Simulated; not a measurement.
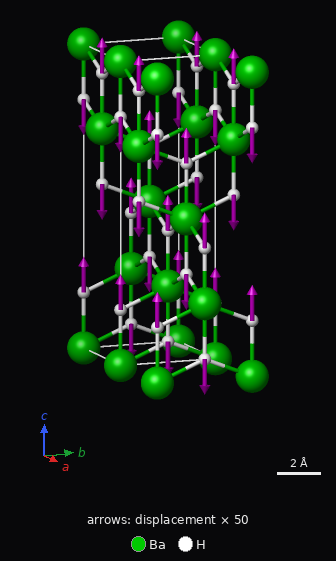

A relaxation of crystalline BaH2 (built on the anatase type). The starting structure is drawn; purple arrows show the displacements (the part carried along by the change of the cell is left out), magnified 50 times.

A ball-and-stick model of the conventional cell (2 times the calculation's cell), repeated 2 × 1 × 1 with one cell outlined, seen slightly off an axis. Lengths and directions refer to the drawn axes.

Computed with an electronic-structure code, DFT, r2SCAN+rVV10, plane waves, PAW. Set-up: plane-wave cutoff 500 eV; k-point mesh 8 × 8 × 8; occupations fermi dirac; smearing width 0.03 eV; no spin polarisation; cell and atoms relaxed; force threshold 0.01 eV/Å; at most 120 steps.

Q: Atoms of which element are displaced furthest, and by how much?

A: Hydrogen: up to 0.034 Å, against 0.000 Å for barium.

Q: What happened in the run?

A: The largest moves relative to the cell, 0.034 Å, are those of H atoms. Ba stays in place. The drawn cell changes as follows: a = b 4.762 → 4.844 Å (+1.7 %), c 14.480 → 14.487 Å (0.0 %); the volume changes by +3.5 %. Some distances before and after: Ba–H 2.650 → 2.686 Å, Ba–H 2.571 → 2.597 Å. Among the angles between lasting bonds that change: Ba–H–Ba 135.7° → 137.7°, H–Ba–H 135.7° → 137.7°. The space group stays I4_1/amd (No. 141). After 4 accepted moves (5 points after the start) the energy has fallen by 12.7 meV per cell of the calculation. The largest force component goes from 0.041 to 0.00052 eV/Å. Pressure: 0.62 GPa at the start and 0.00 GPa at the end. At 1 point the geometry stayed and the basis and grid were re-selected for the new cell (energy shift of 0.4 meV per cell of the calculation at most each time). The run took 84 s on 2 threads of Arm Neoverse V2, on a shared host, peak memory 1 GiB.
